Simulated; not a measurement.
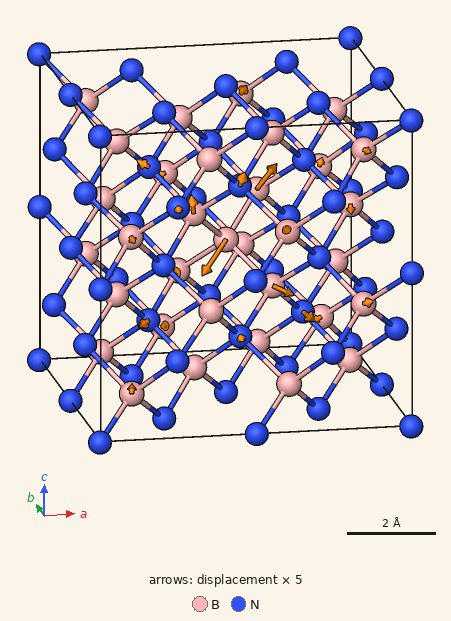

This is a relaxation of a defect cell of composition B33N31. The starting structure is drawn; orange arrows show the displacements, magnified 5 times.

Style: ball-and-stick. Shown: the cell of the calculation, reduced to other axes (origin shifted), slightly off an axis. Lengths and directions refer to the drawn axes.

These are results of an electronic-structure code, DFT, PBEsol, PAW, plane waves, not measurements. Settings: plane-wave cutoff 420 eV; k-point mesh 1 × 1 × 1; mesh shifted by (0.25, 0.25, 0.25); no spin polarisation; atoms relaxed in a fixed cell; force threshold 0.03 eV/Å; at most 80 steps.

**Which element moves most?**

Boron: up to 0.22 Å, against 0.09 Å for nitrogen.

**What did the optimiser do to the structure, and how much energy did it gain?**

Over 10 accepted moves (11 points after the start) the energy falls by 2.716 eV per cell of the calculation. The largest force component goes from 3.3 to 0.017 eV/Å. The line search rejected the trial step at point 2 of the run, counted from 0. The atom that moves furthest is a B atom (0.22 Å along [−3 −2 −3]). Largest moves by element: B 0.22 Å, N 0.09 Å. The cell doesn't change. Near-neighbour distances that change, for instance: B–B 1.548 → 1.937 Å, B–N 1.503 → 1.607 Å, B–N 1.611 → 1.515 Å, B–N 1.626 → 1.550 Å. Bond angles that change, for instance: B–B–N 108.7° → 95.7°, B–B–N 108.1° → 95.9°, B–B–B 109.1° → 99.0°.

Limits of the set-up: the periodic images lie only 7.2 Å apart, so the values are limited by the cell's size.

Run time: the PBEsol relaxation behind this (64 atoms in its input) took 6 s of wall time on one NVIDIA GB200 GPU, with 8 threads of Arm Neoverse V2. The command was `dft run in.yaml --threads 8 --pin off --max-ram 118750MiB --runs-dir r --events-out ev --progress --plain --backend cuda --devices 0, --max-vram 170GiB`. The host was shared, and the program was a development build.
